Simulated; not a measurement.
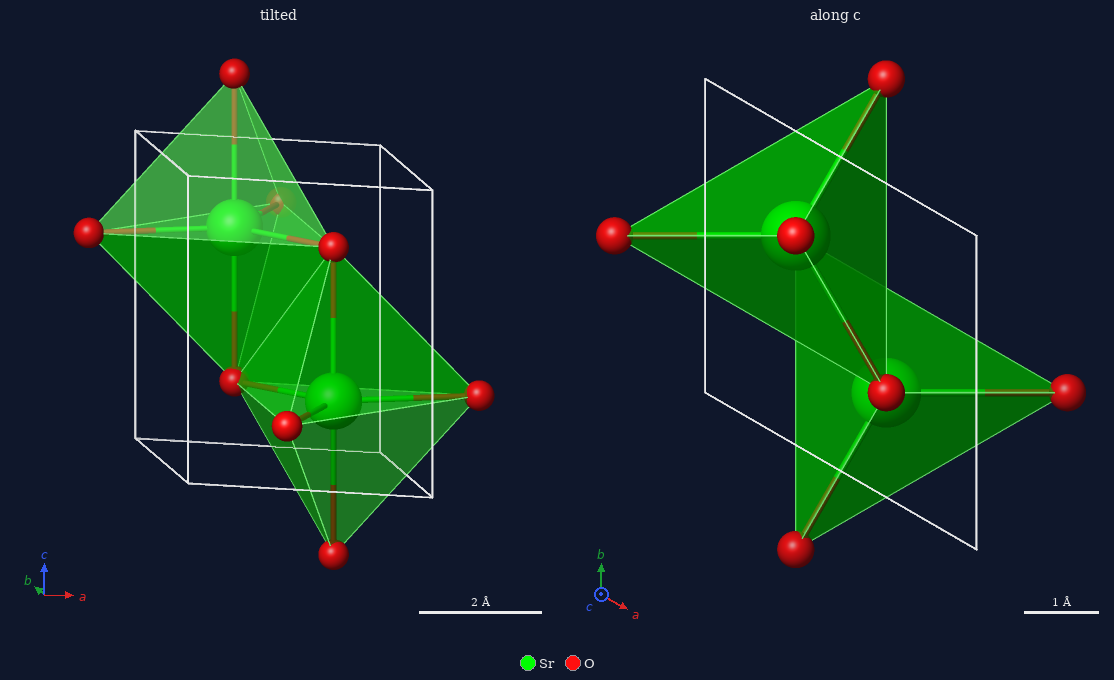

Polyhedral model, viewed slightly off an axis and along the c axis. The conventional unit cell is drawn as a box. Some neighbours outside the box are added.

SrO, space group P6_3/mmc (No. 194), a = 4.242 Å, b = 4.242 Å, c = 5.144 Å, α = 90.00°, β = 90.00°, γ = 120.00°. The initial geometry was a structure type filled with these elements by a generator (whether the compound takes this form wasn't checked). The cell was then strained or its atoms displaced on purpose. It was run through an electronic-structure code as a DFT input.

This one geometry was computed with an electronic-structure code (DFT, plane waves, PAW) at three levels of theory: r2SCAN, HSE06 and PBE. It was relaxed with r2SCAN and then strained.

Question: Which level gives the highest pressure at this volume, and what does that say about its equilibrium volume?

Answer: Highest: PBE (2.2 GPa), which points to the largest equilibrium volume. Lowest, with the smallest volume: r2SCAN (1.0 GPa) and HSE06 (0.6 GPa). Levels within 0.5 GPa of each other can't be told apart.

Question: How does the band gap change with the level of theory?

Answer: PBE: a gap of 2.72 eV, direct; r2SCAN: a gap of 3.10 eV, direct; HSE06: a gap of 4.07 eV, direct.

Question: Collect the results in a table.

Answer:
| level | cutoff (eV) | k-mesh of the run's cell | gap (eV) | pressure (GPa) |
| --- | --- | --- | --- | --- |
| r2SCAN | 500 | 12×12×6 | 3.10 | 1.0 |
| HSE06 | 420 | 6×6×4 | 4.07 | 0.6 |
| PBE | 420 | 12×12×6 | 2.72 | 2.2 |

Gaps are taken on the k-mesh or band path of each run.

Wall-clock times with 4 atoms in the input: PBE single point, 4.6 s; r2SCAN single point, 11 s; HSE06 single point, 73 s. They ran on 4 threads of Arm Neoverse N1. Launch command: `dft run input.yaml --threads 4 --pin off --max-ram 3686MiB --backend cpu --events-out ev --progress --plain --runs-dir out`. Each time covers all that its run computed. The hosts were shared, and the program was a development build.
